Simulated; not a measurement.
System: Si (space group Fd-3m).

Computed with an electronic-structure code: plane-wave DFT, scalar-relativistic PAW made under PBE with cores redone for the functional, no dispersion; the given relaxed cell is scaled uniformly, energy at zero smearing counts from the unscaled cell, pressure at the given Fermi-Dirac smearing is positive in compression. All runs: no spin polarisation.

wave cutoff 420 eV; smearing width 0.05 eV; k mesh 9×9×9.

V(given) differs: BLYP 21.17 Å³/atom, LDA 19.72 Å³/atom, RPBE 20.83 Å³/atom, PBEsol 20.07 Å³/atom, PBE 20.47 Å³/atom.

What does the calculation give for the pressure against V/V(given), with one curve for each functional? The cases: BLYP; LDA; RPBE; PBEsol; PBE.

The fitted equilibrium volumes, smallest first, are LDA 19.71, PBEsol 20.05, PBE 20.46, RPBE 20.82, BLYP 21.17 Å³/atom. The fitted bulk moduli, smallest first, are BLYP 78.0, RPBE 84.8, PBE 88.5, PBEsol 93.5, LDA 96.3 GPa. For BLYP, the pressure falls from 13.28 GPa at V/V(given) 0.88 to −6.82 GPa at 1.12, and changes sign near 1.00. For LDA, the pressure falls from 15.97 GPa at V/V(given) 0.88 to −8.60 GPa at 1.12, and changes sign near 1.00.

BLYP:
```csv
V/V(given),pressure (GPa)
0.88,13.28
0.92,7.87
0.96,3.51
1.00,0.00
1.04,-2.81
1.08,-5.04
1.12,-6.82
```

LDA:
```csv
V/V(given),pressure (GPa)
0.88,15.97
0.92,9.49
0.96,4.21
1.00,-0.07
1.04,-3.54
1.08,-6.34
1.12,-8.60
```

RPBE:
```csv
V/V(given),pressure (GPa)
0.88,14.19
0.92,8.42
0.96,3.74
1.00,-0.04
1.04,-3.10
1.08,-5.55
1.12,-7.52
```

PBEsol:
```csv
V/V(given),pressure (GPa)
0.88,15.52
0.92,9.22
0.96,4.09
1.00,-0.07
1.04,-3.44
1.08,-6.17
1.12,-8.36
```

PBE:
```csv
V/V(given),pressure (GPa)
0.88,14.81
0.92,8.79
0.96,3.92
1.00,-0.03
1.04,-3.23
1.08,-5.80
1.12,-7.86
```

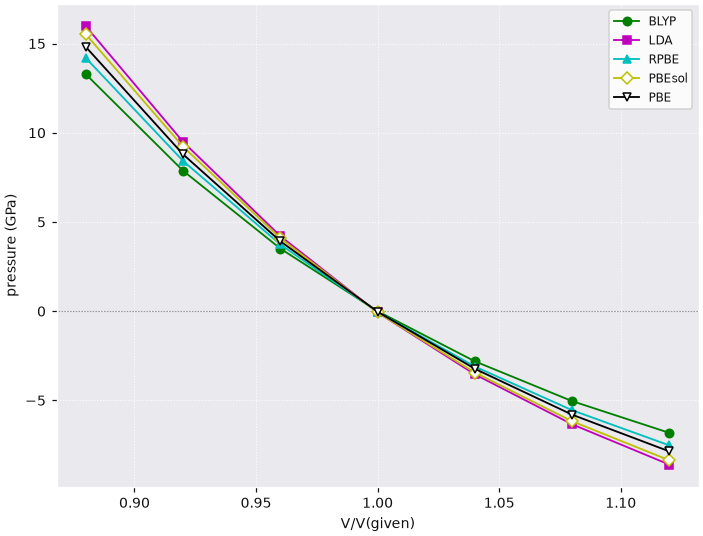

Time and hardware: 35 timed runs behind this (inputs of 2 atoms) needed 0.26 to 1.6 s of wall time each (median 1.1 s), on 1 to 4 threads (processor not recorded). For example: BLYP equation of state (7 runs), 0.26 to 0.35 s each on 4 threads; PBEsol equation of state (7 runs), 0.92 to 1.3 s each on one thread; RPBE equation of state (7 runs), 0.95 to 1.6 s each on one thread; PBE equation of state (7 runs), 0.9 to 1.6 s each on one thread. This isn't a like-for-like benchmark. The program was a development build.
